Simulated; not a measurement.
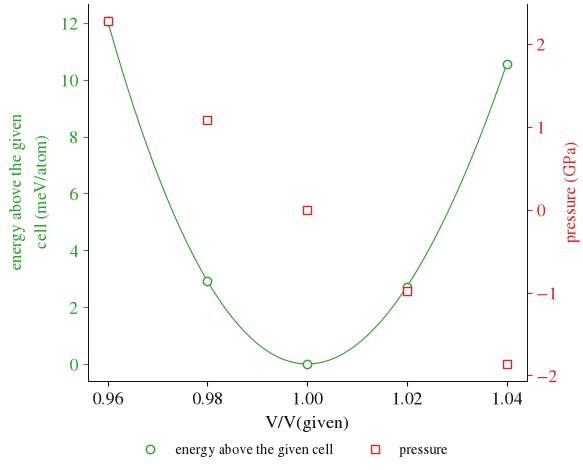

Caption: Energy above the given cell and pressure against V/V(given) for ThSb, space group F-43m (No. 216) (cell built by us, not taken from a database).

V(given) is 43.86 Å³/atom.

A third-order Birch–Murnaghan fit gives V0 = 43.86 Å³/atom, B0 = 51.4 GPa and B′ = 4.0. The energy above the given cell is 12.06 meV/atom at V/V(given) 0.96 and 10.55 meV/atom at 1.04; the lowest computed point is at V/V(given) 1.00 (0.00 meV/atom). The pressure falls from 2.273 GPa at V/V(given) 0.96 to −1.862 GPa at 1.04, and changes sign near 1.00. The solid is metallic at every point.

Calculation: plane-wave density functional theory, PAW datasets, Gaussian smearing 0.05 eV: equation of state, the given cell scaled in volume with shape and atoms relaxed at each volume (as far as symmetry leaves them free); third-order Birch-Murnaghan fit. Level: HSE06, no spin polarisation.

PAW set soft_2; wave cutoff 420 eV; k mesh 6×6×6.

Cell as given: a = 4.988 Å, b = 4.988 Å, c = 4.988 Å, α = 60.00°, β = 60.00°, γ = 60.00°; 2 atoms.

Keep in mind: filled bands differ between k-points; stress loosely converged; the mesh of this hybrid run is coarse for a metal.

Time and hardware: 5 of the runs behind this (HSE06 single point; inputs of 2 atoms) took 22 s to 2.2 min of wall time each (median 26 s), on 4 threads (processor not recorded). The program was a development build.
